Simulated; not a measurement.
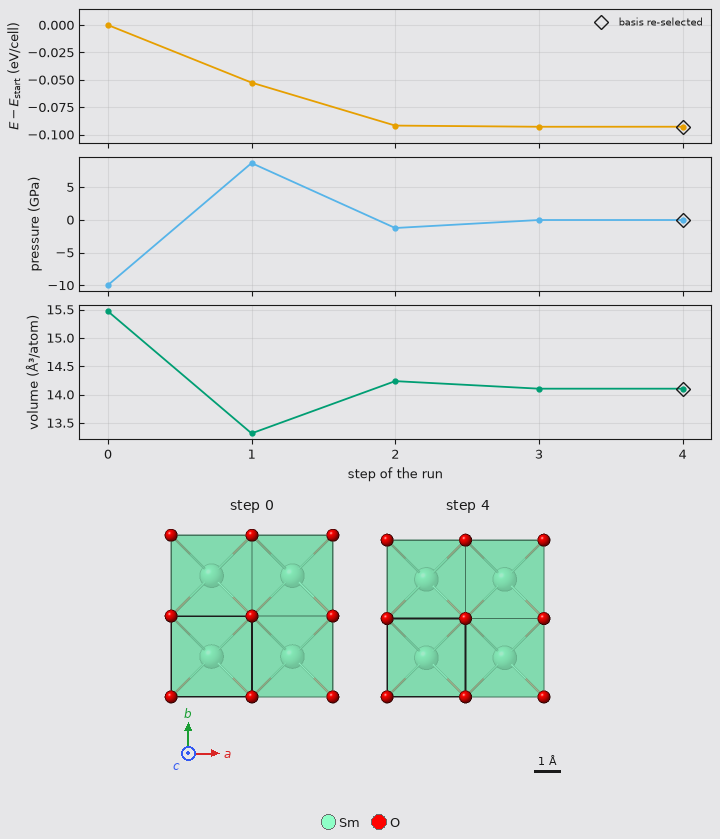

First and last geometry of a relaxation of crystalline SmO (a generated structure, set up in Pm-3m) (coarse preliminary run), with the history of the run. A polyhedral model of the cell of the calculation, repeated 2 × 2 × 1 with one cell outlined, seen along the c axis.

All numbers below come from DFT PBE, scalar-relativistic, plane waves, PAW; 4f electrons in the core of a trivalent norm-conserving potential.

The input:
```yaml
crystal:
  lattice:
    - [3.13931263, 0.0, 0.0]
    - [0.0, 3.13931263, 0.0]
    - [0.0, 0.0, 3.13931263]
  atoms:
    - { symbol: Sm, position: [0.5, 0.5, 0.5] }
    - { symbol: O, position: [0.0, 0.0, 0.0] }
basis:
  ecutwfc: 690
kpoints:
  mp_grid: { grid: [6, 6, 6] }
hamiltonian:
  xc: pbe
  pseudopotentials:
    kind: paw
    paw: { Sm: "pseudopotentials/pbe/nc/lanthanide_3plus/Sm.nc.paw" }
scf:
  occupations: { method: gaussian, width: 0.1 }
  lower_state_search: "off"
output:
  forces: true
  stress: true
  eigenvalues: true
relax:
  adjacent_minimum: "off"
  f_tol: 0.04
  max_steps: 70
  cell: { stress_tol: 0.4 }
```

Command:
```bash
dft run input.yaml --threads 1 --pin off --max-ram 2560MiB --backend cpu --events-out ev --progress --plain --runs-dir out
```

> What do the curves and the structures tell?

It converged. The energy falls by 92.8 meV per cell of the calculation in 3 accepted moves (4 points after the start). All forces vanish by symmetry, so only the cell relaxes. Pressure: −9.98 GPa at the start and −0.03 GPa at the end. The SCF was repeated once at an unchanged geometry on a basis and grid sized afresh for the cell, which shifted the energy by less than 0.05 meV per cell of the calculation at most. The atoms keep their places relative to the cell (all moves are under 0.005 Å). Cell: a = b = c 3.139 → 3.044 Å (−3.0 %). Volume −8.8 %. Near-neighbour distances that change, for instance: Sm1–Sm1 3.139 → 3.044 Å, Sm1–O2 2.719 → 2.636 Å. The space group stays Pm-3m (No. 221). Cost: 13 s on 1 thread of AMD EPYC (Zen 3) (shared host), peak memory 0.3 GiB.
